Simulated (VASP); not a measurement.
**Band-structure calculation, with input and output: HfS₂**

- system: HfS₂ (3 atoms in the cell)
- method: DFT, PBE, plane waves, PAW (VASP 6.6.1)

The structure was built on a prototype by a generator. The geometry comes from this level: r2scan-rvv10 (a point of a series of strains). It belongs to a series of runs on one base structure; here: hydrostatic strain -1.0%.

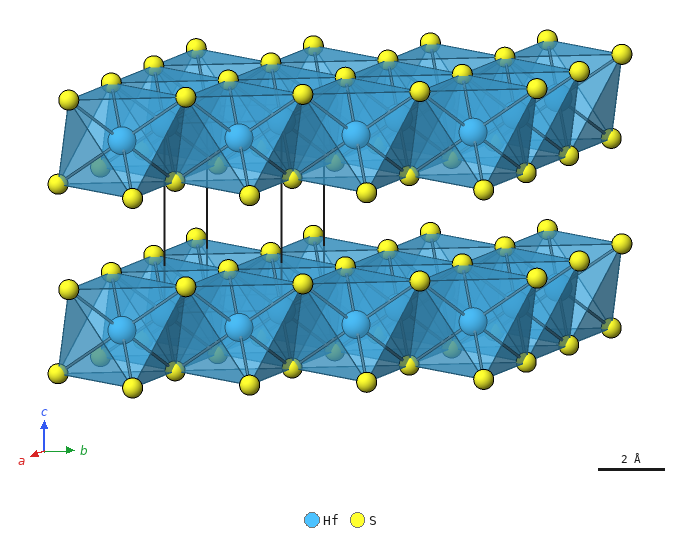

*The structure (polyhedral view of the cell of the calculation, repeated 2 × 3 × 1, seen slightly off an axis; polyhedra are completed across the faces of the cell). An atom can appear more than once, as a periodic image.*

## Results in brief

```tsv
quantity	value
outcome	converged
space group (tolerance 0.01 Å)	P-3m1 (164)
electrons treated	22
free energy	−22.8675 eV
Fermi energy	4.074 eV
band gap	0.93 eV
pressure	3.06 GPa
largest force (length of the vector)	0.070 eV/Å
hardware	1 CPU thread, shared host
wall time	82 s
peak memory	0.26 GiB
```

## Remarks

Spin–orbit coupling is left out, which matters for Hf.

## INCAR
```
ENCUT = 520.000000
SIGMA = 0.020000
EDIFF = 1.00e-07
GGA = PE
PREC = Accurate
IBRION = -1
ISIF = 2
ISMEAR = -1
NBANDS = 18
NELM = 120
NSW = 0
LASPH = .TRUE.
LCHARG = .TRUE.
LELF = .TRUE.
LWAVE = .FALSE.
LREAL = .FALSE.
```

## KPOINTS
```
KPOINTS created by Atomic Simulation Environment
0
Gamma
12 12 4
0 0 0
```

## KPOINTS_OPT
```
special points
9
Reciprocal
0.0000000000 0.0000000000 0.0000000000 1
0.5000000000 0.0000000000 0.0000000000 1
0.3333333333 0.3333333333 0.0000000000 1
0.0000000000 0.0000000000 0.5000000000 1
0.5000000000 0.0000000000 0.5000000000 1
0.3333333333 0.3333333333 0.5000000000 1
0.0000000000 0.2500000000 0.2500000000 1
-0.0781250000 0.0364580000 0.0000000000 1
0.0000000000 0.5000000000 0.5000000000 1
```

## POSCAR
```
Hf S
 1.0000000000000000
     3.5939929989168484   -0.0000000000288675    0.0000000000000000
    -1.7969964994334242    3.1124892380998430    0.0000000000000000
     0.0000000000000000    0.0000000000000000    5.8195745691000003
 Hf  S
   1   2
Cartesian
  0.0000000000000000 -0.0000000000000000 -0.0000000000000000
  0.0000000000166666  2.0749928253902725  1.4514667319450199
  1.7969964994667569  1.0374964126807025  4.3681078371549802
```

Launched with:
```bash
mpirun -np 1 vasp_std
```

## OSZICAR
```
N       E                     dE             d eps       ncg     rms          rms(c)
DAV:   1     0.931597870018E+02    0.93160E+02   -0.10930E+04  2484   0.109E+03
DAV:   2    -0.190323038389E+02   -0.11219E+03   -0.10931E+03  3232   0.235E+02
DAV:   3    -0.245449949169E+02   -0.55127E+01   -0.54912E+01  3292   0.450E+01
DAV:   4    -0.246113307201E+02   -0.66336E-01   -0.66290E-01  3390   0.574E+00
DAV:   5    -0.246125307236E+02   -0.12000E-02   -0.11999E-02  3246   0.730E-01    0.509E+01
DAV:   6    -0.229643912204E+02    0.16481E+01   -0.40852E+00  2756   0.985E+00    0.373E+01
DAV:   7    -0.229291759425E+02    0.35215E-01   -0.16197E+00  2940   0.719E+00    0.342E+00
DAV:   8    -0.228708306799E+02    0.58345E-01   -0.25237E-01  2686   0.283E+00    0.185E+00
DAV:   9    -0.228673350597E+02    0.34956E-02   -0.28788E-02  3106   0.974E-01    0.669E-01
DAV:  10    -0.228674774411E+02   -0.14238E-03   -0.31350E-03  2828   0.292E-01    0.403E-01
DAV:  11    -0.228675403181E+02   -0.62877E-04   -0.14665E-04  3224   0.798E-02    0.135E-01
DAV:  12    -0.228675374813E+02    0.28367E-05   -0.32412E-05  2836   0.310E-02    0.210E-02
DAV:  13    -0.228675394183E+02   -0.19370E-05   -0.50929E-06  3140   0.126E-02    0.332E-03
DAV:  14    -0.228675395945E+02   -0.17623E-06   -0.64547E-07  3124   0.425E-03    0.537E-03
DAV:  15    -0.228675396267E+02   -0.32177E-07   -0.30104E-08  1642   0.951E-04
   1 F= -.22867540E+02 E0= -.22867540E+02  d E =-.138418E-11
       N       E                     dE             ncg
DAV:   1     0.170018419775E+04   -0.54233E+04      324
DAV:   2     0.734058900936E+03   -0.96613E+03      454
DAV:   3     0.686312238673E+03   -0.47747E+02      436
DAV:   4     0.685615483685E+03   -0.69675E+00      440
DAV:   5     0.685603459692E+03   -0.12024E-01      418
DAV:   6     0.685603092149E+03   -0.36754E-03      418
DAV:   7     0.685603078714E+03   -0.13435E-04      434
DAV:   8     0.685603078159E+03   -0.55512E-06      426
DAV:   9     0.685603078137E+03   -0.21680E-07      320
```

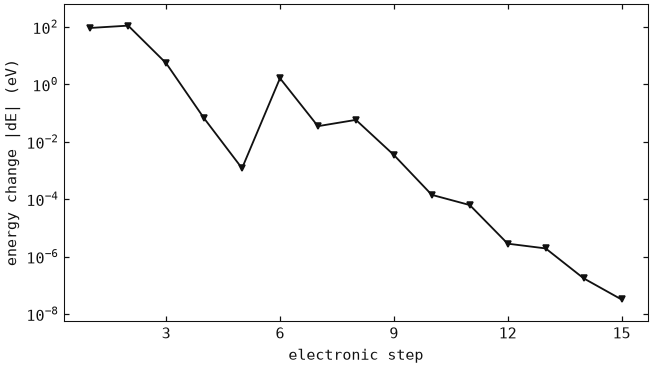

*Convergence of the self-consistent field: energy change |dE| against the electronic step.*

It takes 15 electronic steps. The density is held fixed in the first few steps, and dE rises again when its update begins.

## Parts of OUTCAR
```
k-points           NKPTS =     69   k-points in BZ     NKDIM =     69   number of bands    NBANDS=     18

   NELECT =      22.0000    total number of electrons

   dimension x,y,z NGX =    28 NGY =   28 NGZ =   48
   dimension x,y,z NGXF=    56 NGYF=   56 NGZF=   96

  energy-cutoff  :      520.00
  volume of cell :       65.10
      direct lattice vectors                 reciprocal lattice vectors
     3.593992999 -0.000000000  0.000000000     0.278242056  0.160643126  0.000000000
    -1.796996499  3.112489238  0.000000000     0.000000000  0.321286251  0.000000000
     0.000000000  0.000000000  5.819574569     0.000000000  0.000000000  0.171833867

 k-points in reciprocal lattice and weights: KPOINTS created by Atomic Simulation Env
   0.00000000  0.00000000  0.00000000       0.002
   0.08333333  0.00000000  0.00000000       0.010
   0.16666667  0.00000000  0.00000000       0.010
   0.25000000  0.00000000  0.00000000       0.010
   0.33333333  0.00000000  0.00000000       0.010
   0.41666667  0.00000000  0.00000000       0.010
   0.50000000  0.00000000  0.00000000       0.005
   0.08333333  0.08333333  0.00000000       0.010
   0.16666667  0.08333333  0.00000000       0.021
   0.25000000  0.08333333  0.00000000       0.021
   0.33333333  0.08333333  0.00000000       0.021
   0.41666667  0.08333333  0.00000000       0.021
   0.16666667  0.16666667  0.00000000       0.010
   0.25000000  0.16666667  0.00000000       0.021
   0.33333333  0.16666667  0.00000000       0.021
   0.41666667  0.16666667  0.00000000       0.010
   0.25000000  0.25000000  0.00000000       0.010
   0.33333333  0.25000000  0.00000000       0.021
   0.33333333  0.33333333  0.00000000       0.003
   0.00000000  0.00000000  0.25000000       0.003
   0.08333333  0.00000000  0.25000000       0.010
   0.00000000  0.08333333  0.25000000       0.010
   0.16666667  0.00000000  0.25000000       0.010
   0.00000000  0.16666667  0.25000000       0.010
   0.25000000  0.00000000  0.25000000       0.010
   0.00000000  0.25000000  0.25000000       0.010
   0.33333333  0.00000000  0.25000000       0.010
   0.00000000  0.33333333  0.25000000       0.010
   0.41666667  0.00000000  0.25000000       0.010
   0.00000000  0.41666667  0.25000000       0.010
   0.50000000  0.00000000  0.25000000       0.010
   0.08333333  0.08333333  0.25000000       0.021
   0.16666667  0.08333333  0.25000000       0.021
  -0.08333333  0.25000000  0.25000000       0.021
   0.25000000  0.08333333  0.25000000       0.021
  -0.08333333  0.33333333  0.25000000       0.021
   0.33333333  0.08333333  0.25000000       0.021
  -0.08333333  0.41666667  0.25000000       0.021
   0.41666667  0.08333333  0.25000000       0.021
  -0.08333333  0.50000000  0.25000000       0.021
   0.16666667  0.16666667  0.25000000       0.021
   0.25000000  0.16666667  0.25000000       0.021
  -0.16666667  0.41666667  0.25000000       0.021
   0.33333333  0.16666667  0.25000000       0.021
  -0.16666667  0.50000000  0.25000000       0.021
   0.41666667  0.16666667  0.25000000       0.021
   0.25000000  0.25000000  0.25000000       0.021
   0.33333333  0.25000000  0.25000000       0.021
  -0.25000000 -0.41666667  0.25000000       0.021
   0.33333333  0.33333333  0.25000000       0.007
   0.00000000  0.00000000  0.50000000       0.002
   0.08333333  0.00000000  0.50000000       0.010
   0.16666667  0.00000000  0.50000000       0.010
   0.25000000  0.00000000  0.50000000       0.010
   0.33333333  0.00000000  0.50000000       0.010
   0.41666667  0.00000000  0.50000000       0.010
   0.50000000  0.00000000  0.50000000       0.005
   0.08333333  0.08333333  0.50000000       0.010
   0.16666667  0.08333333  0.50000000       0.021
   0.25000000  0.08333333  0.50000000       0.021
   0.33333333  0.08333333  0.50000000       0.021
   0.41666667  0.08333333  0.50000000       0.021
   0.16666667  0.16666667  0.50000000       0.010
   0.25000000  0.16666667  0.50000000       0.021
   0.33333333  0.16666667  0.50000000       0.021
   0.41666667  0.16666667  0.50000000       0.010
   0.25000000  0.25000000  0.50000000       0.010
   0.33333333  0.25000000  0.50000000       0.021
   0.33333333  0.33333333  0.50000000       0.003

 E-fermi :   4.0740

 k-point     1 :       0.0000    0.0000    0.0000
  band No.  band energies     occupation
      1     -27.1364      2.00000
      2     -27.0171      2.00000
      3     -27.0171      2.00000
      4      -9.6589      2.00000
      5      -7.8658      2.00000
      6      -1.3768      2.00000
      7       0.7859      2.00000
      8       0.7859      2.00000
      9       3.5088      2.00000
     10       3.5088      2.00000
     11       3.6034      2.00000
     12       5.5582      0.00000
     13       5.5582      0.00000
     14       6.1085      0.00000
     15       8.9470      0.00000
     16       8.9470      0.00000
     17       9.2320      0.00000
     18       9.3406      0.00000

 k-point     2 :       0.0833    0.0000    0.0000
  band No.  band energies     occupation
      1     -27.1336      2.00000
      2     -27.0318      2.00000
      3     -27.0204      2.00000
      4      -9.5744      2.00000
      5      -7.8795      2.00000
      6      -1.2717      2.00000
      7       0.6812      2.00000
      8       0.8297      2.00000
      9       2.9623      2.00000
     10       3.2935      2.00000
     11       3.6109      2.00000
     12       5.5817      0.00000
     13       5.8118      0.00000
     14       6.2358      0.00000
     15       8.6411      0.00000
     16       8.9380      0.00000
     17       9.5954      0.00000
     18      10.0436      0.00000

 k-point     3 :       0.1667    0.0000    0.0000
  band No.  band energies     occupation
      1     -27.1258      2.00000
      2     -27.0717      2.00000
      3     -27.0294      2.00000
      4      -9.3355      2.00000
      5      -7.9164      2.00000
      6      -0.9725      2.00000
      7       0.4679      2.00000
      8       0.9399      2.00000
      9       1.8802      2.00000
     10       2.8791      2.00000
     11       3.4751      2.00000
     12       5.4072      0.00000
     13       6.3186      0.00000
     14       6.5822      0.00000
     15       8.6680      0.00000
     16       9.0006      0.00000
     17      10.4684      0.00000
     18      11.0924      0.00000

 k-point     4 :       0.2500    0.0000    0.0000
  band No.  band energies     occupation
      1     -27.1268      2.00000
      2     -27.1140      2.00000
      3     -27.0416      2.00000
      4      -8.9877      2.00000
      5      -7.9632      2.00000
      6      -0.5614      2.00000
      7       0.2908      2.00000
      8       0.8268      2.00000
      9       1.0562      2.00000
     10       2.5168      2.00000
     11       3.0418      2.00000
     12       5.1383      0.00000
     13       6.8064      0.00000
     14       7.0138      0.00000
     15       9.1534      0.00000
     16       9.2535      0.00000
     17      11.2532      0.00000
     18      11.6613      0.00000

 k-point     5 :       0.3333    0.0000    0.0000
  band No.  band energies     occupation
      1     -27.1793      2.00000
      2     -27.1040      2.00000
      3     -27.0538      2.00000
      4      -8.6187      2.00000
      5      -7.9918      2.00000
      6      -0.5979      2.00000
      7       0.2552      2.00000
      8       0.4775      2.00000
      9       1.1087      2.00000
     10       2.3068      2.00000
     11       2.4158      2.00000
     12       4.9055      0.00000
     13       7.2227      0.00000
     14       7.4737      0.00000
     15       9.6408      0.00000
     16       9.6832      0.00000
     17      11.0210      0.00000
     18      11.5142      0.00000

 [... the levels of 63 k-points are left out ...]

 k-point    69 :       0.3333    0.3333    0.5000
  band No.  band energies     occupation
      1     -27.1656      2.00000
      2     -27.1656      2.00000
      3     -27.0884      2.00000
      4      -8.0030      2.00000
      5      -8.0030      2.00000
      6      -0.2371      2.00000
      7      -0.2371      2.00000
      8      -0.1902      2.00000
      9       1.2662      2.00000
     10       1.6947      2.00000
     11       1.6947      2.00000
     12       6.4123      0.00000
     13       6.8816      0.00000
     14       6.8816      0.00000
     15       9.9568      0.00000
     16       9.9568      0.00000
     17      11.9293      0.00000
     18      12.4265      0.00000

  Total        1.2709290      1.2709290      1.1828566     -0.0000000     -0.0000000      0.0000000
  in kB       31.2791943     31.2791943     29.1116192     -0.0000000     -0.0000000      0.0000000
  external PRESSURE =      30.5566692 kB  Pullay stress =       0.0000000 kB

 POSITION                                       TOTAL-FORCE (eV/Angst)
 -----------------------------------------------------------------------------------
      0.00000      0.00000      0.00000         0.000000      0.000000      0.000000
      0.00000      2.07499      1.45147         0.000000      0.000000      0.069918
      1.79700      1.03750      4.36811        -0.000000     -0.000000     -0.069918
 -----------------------------------------------------------------------------------
    total drift:                               -0.000000      0.000000     -0.000000

  FREE ENERGIE OF THE ION-ELECTRON SYSTEM (eV)
  ---------------------------------------------------
  free  energy   TOTEN  =       -22.8675396267 eV

  energy  without entropy=      -22.8675396267  energy(sigma->0) =      -22.86753963
```

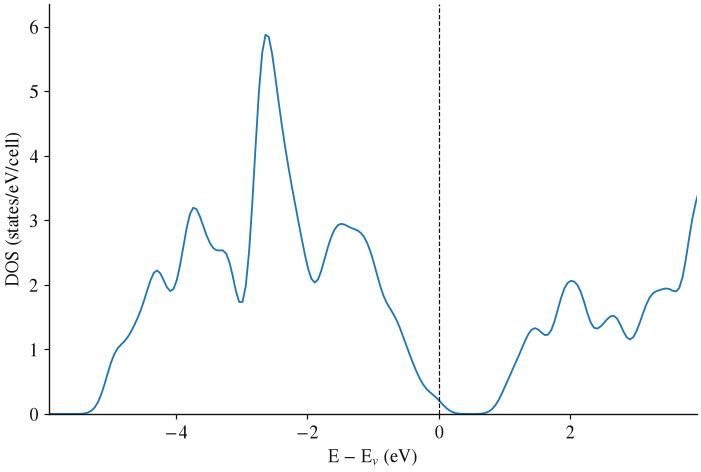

*Density of states (the curve is built from the levels of the k mesh with Gaussians 0.3 eV wide, which also blur the band edges), with energies from the valence-band top.*

There is a gap of 0.93 eV on the k-point mesh. Small ripples come from the finite k-point mesh.

Hardware used: one MPI rank of Intel Xeon Platinum 8488C. The machine was shared with other jobs.
